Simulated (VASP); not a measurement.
Consider SnS2.

```
Sn S
1.0
     3.66145    0.00000    0.00000
    -1.83073    3.17091    0.00000
     0.00000    0.00000   18.05281
Sn S
3 6
Direct
  0.00000 0.00000 0.00000
  0.66667 0.33333 0.33333
  0.33333 0.66667 0.66667
  0.00000 0.00000 0.25234
  0.66667 0.33333 0.58567
  0.33333 0.66667 0.91901
  0.66667 0.33333 0.08099
  0.33333 0.66667 0.41433
  0.00000 0.00000 0.74766
```

Space group R-3m; started from the CdCl2 (3R octahedral) bulk prototype, which need not be the ambient phase.

Theory: DFT, LDA, plane waves, PAW (VASP 6.6.1).

What will maps of the valence pseudo-density and electron localisation function show?

Answer. Sn–S (2.57 Å): the density is about 0.45 e/Å³ at the midpoint; the ELF peaks at about 0.85 in the valence shell of S, 0.8 Å from its nucleus, and drops to about 0.40 between the two atoms.

Does the calculation make it a metal, or give it a gap?

Answer. It is gapped, with a Kohn–Sham gap of 0.92 eV at the computed k-points (the band edges may lie off the mesh, which would make the gap smaller).

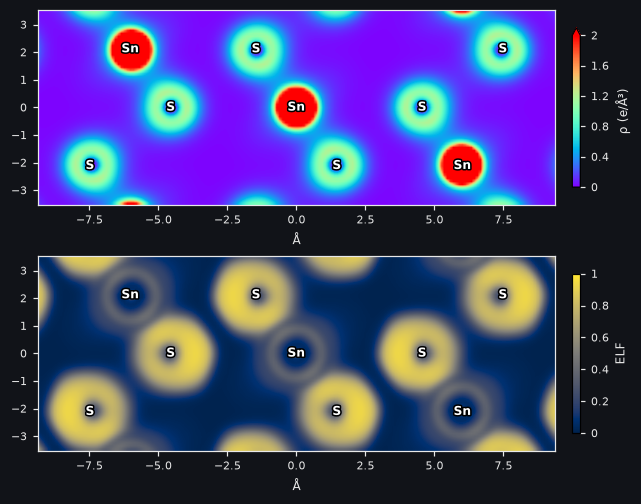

Computed valence pseudo-density and electron localisation function on the (110) plane of the conventional cell, in this order. 

Core electrons are frozen (PAW), and the valence fields are smoothed inside the atomic spheres.

The LDA single point behind this (3 atoms in its input) needed 3.8 min (wall time) on one MPI rank of Intel Xeon Platinum 8488C. Launch command: `mpirun -np 1 vasp_std`. The host was shared, so the time is rough.
